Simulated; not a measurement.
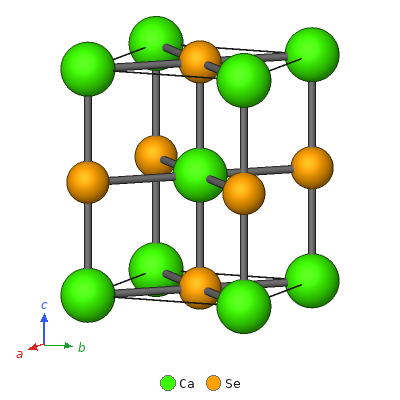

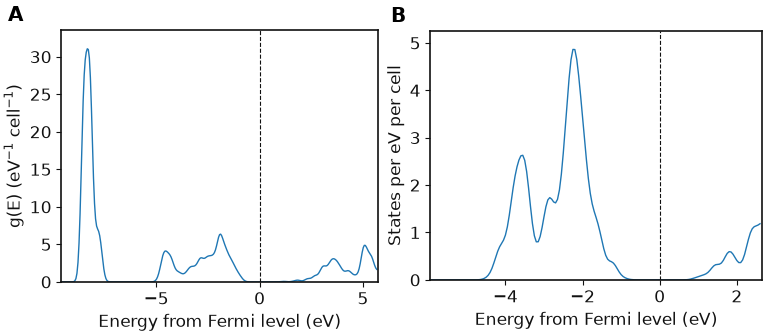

The first picture shows a structure, the second two computed total densities of states of different materials (energies from the Fermi level, put mid-gap where there is a gap; curves built from the levels of the k mesh are broadened by Gaussians of 0.3 to 0.4 eV). The structure was calculated with DFT, PBE, plane waves, PAW, no spin polarisation.

Which plot belongs to the structure shown?

B. The structure is CaSe, space group I4/mmm, 2 atoms in the cell, rocksalt type, uniaxial (z) strain −4.8%, and the calculation gives a gap of 1.9 eV. The other plot: A is CdS, space group Cmc2_1 (No. 36), 4 atoms in the cell, wurtzite type, uniaxial (x) strain +1.9% (r2SCAN, gap 1.6 eV).

Wall-clock times: PBE single point (2 atoms), 0.86 s; r2SCAN single point (4 atoms), 21 s. They ran on 4 threads (processor not recorded). Each time covers all that its run computed. The program was a development build.
